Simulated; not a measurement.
Rh (Fd-3m, No. 227): the input geometry of an electronic-structure calculation (not necessarily at equilibrium); the starting structure was generated, so it need not be a known form of this composition.

```xyz
8
Lattice="5.6157 0.0000 0.0000 0.0000 5.6157 0.0000 0.0000 0.0000 5.6157" Properties=species:S:1:pos:R:3 pbc="T T T"
Rh    4.2118    4.2118    4.2118
Rh    0.0000    2.8079    0.0000
Rh    4.2118    1.4039    1.4039
Rh    0.0000    0.0000    2.8079
Rh    1.4039    4.2118    1.4039
Rh    2.8079    2.8079    2.8079
Rh    1.4039    1.4039    4.2118
Rh    2.8079    0.0000    0.0000
```

Question: What will a HAADF-like image along [210] show? The image is simulated as a sum over atoms of Z^1.7, blurred by a 0.82 Å probe (no channelling). The probe carries 25 % of its weight in a tail 2.5 times as wide. The display is stretched by a gamma of 0.65; percentages refer to the linear signal.

Answer: The columns repeat on a centred rectangular net of 1.26 × 2.81 Å (plane group c2mm). All columns are alike (Rh). The shortest distance between visible columns is 1.26 Å in projection. Along the beam the structure repeats every 12.56 Å (by the cell; the image doesn't show it).

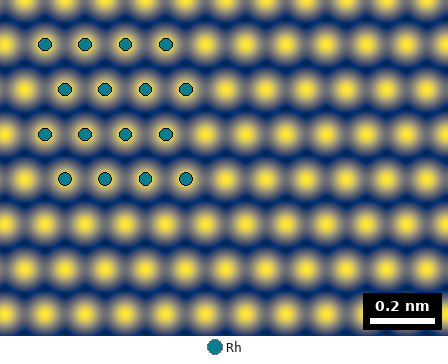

The simulated image, with the columns of the model marked in one corner.

The run behind this (2 atoms in its input) needed 2.4 s on 2 threads of Arm Neoverse V1. Launch command: `dft run input.yaml --threads 2 --pin off --max-ram 5120MiB --backend cpu --events-out ev --progress --plain --runs-dir out`. The host was shared with other jobs. The program was a development build.
